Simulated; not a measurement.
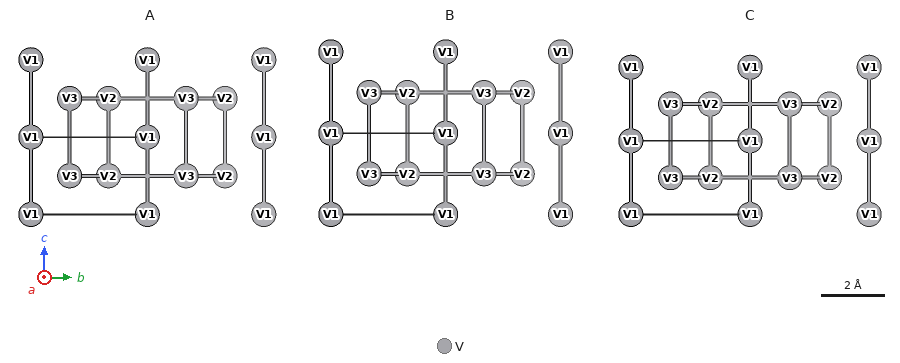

3 geometries from one relaxation of a crystal of V (a generated structure, set up in P6/mmm), in shuffled order. The picture is a ball-and-stick view of the cell of the calculation, repeated 1 × 2 × 2 with one cell outlined, seen along the a axis.

Phase: omega (AlB2-type).

Method: DFT, r2SCAN, plane waves (500 eV) with PAW, scalar-relativistic. (plane-wave cutoff 500 eV; k-point mesh 9 × 9 × 12; occupations fermi dirac; smearing width 0.1 eV; no spin polarisation; cell and atoms relaxed; force threshold 0.01 eV/Å; at most 60 steps)

> Put them in the order of the run, from the start to the converged end.

B, A, C. They are steps 0, 1, 8, at +133 meV per atom, +37.8 meV per atom relative to the last. Over 5 accepted moves (8 points after the start) the energy falls by 133 meV per atom. All forces vanish by symmetry, so only the cell relaxes. The pressure goes from −3.37 to 0.00 GPa. The line search rejected the trial step at point 3 of the run, counted from 0. The SCF was repeated twice at an unchanged geometry on a basis and grid sized afresh for the cell, which shifted the energy by 0.1 meV per atom at most. The atoms keep their places relative to the cell (all moves are under 0.005 Å). The drawn cell changes as follows: a = b 4.275 → 4.436 Å (+3.8 %), c 2.621 → 2.372 Å (−9.5 %); the volume changes by −2.5 %. Near-neighbour distances that change, for instance: V1–V1 2.621 → 2.372 Å, V2–V3 2.468 → 2.561 Å, V1–V2 2.794 → 2.823 Å. The space group stays P6/mmm (No. 191).

The r2SCAN relaxation behind this (3 atoms in its input) took 2 min of wall time on one thread of Intel Xeon Platinum 8259CL (Skylake/Cascade Lake). Command: `dft run input.yaml --threads 1 --pin off --max-ram 3584MiB --backend cpu --events-out ev --progress --plain --runs-dir out`. The host was shared, and the program was a development build.
